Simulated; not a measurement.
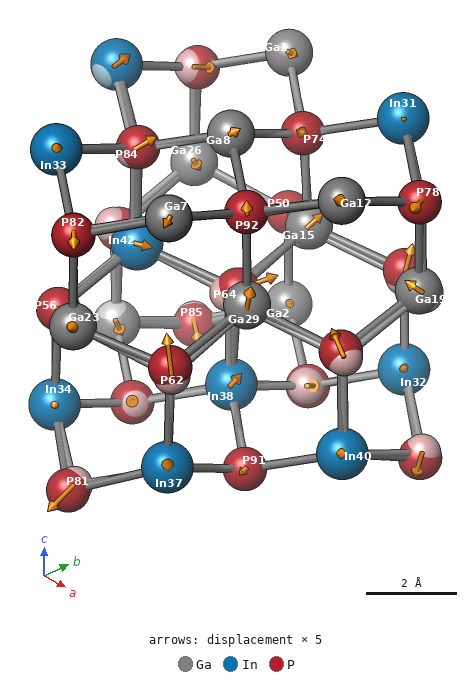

This is a relaxation of a crystal of Ga30In18P48 (a generated structure, set up in P1). The starting structure is drawn faded, the final one solid; orange arrows show the displacements, magnified 5 times.

The picture is a ball-and-stick view of the atoms within 5.8 Å of the atom that moves most (axes of the cell of the calculation), seen from a free direction.

Theory: DFT, PBEsol, PAW, plane waves. (plane-wave cutoff 420 eV; k-point mesh 1 × 1 × 1; mesh shifted by (0.25, 0.25, 0.25); no spin polarisation; cell relaxed at fixed alpha, beta, gamma; force threshold 0.03 eV/Å; at most 80 steps)

### Atoms of which element are displaced furthest, and by how much?

Phosphorus: up to 0.25 Å, against 0.14 Å for indium.

### What happened in the run?

Over 5 geometry steps the energy falls by 55.5 meV per atom. Largest force component: 2.2 eV/Å at the start, 0.0041 eV/Å at the end. The pressure goes from 1.00 to 0.00 GPa. The largest move relative to the cell is that of a P atom, 0.25 Å roughly along [2 2 1]. Largest moves by element: P 0.25 Å, In 0.14 Å, Ga 0.14 Å. The drawn cell changes as follows: a 11.860 → 11.844 Å (−0.1 %), b 13.695 → 13.682 Å (−0.1 %), c 13.006 → 13.005 Å (0.0 %); the volume changes by −0.2 %. Some distances before and after: In–P 2.405 → 2.560 Å, In–P 2.383 → 2.518 Å, Ga–P 2.488 → 2.358 Å, In–P 2.423 → 2.539 Å. Among the angles between lasting bonds that change: P–Ga–P 110.0° → 101.4°, In–P–In 110.6° → 102.6°, Ga–P–Ga 109.0° → 115.7°. The space group stays P1 (No. 1). The run took 16 s on 1 × NVIDIA GB300 Max-Q with 8 threads of Arm Neoverse-V2, peak memory 2.5 GiB.
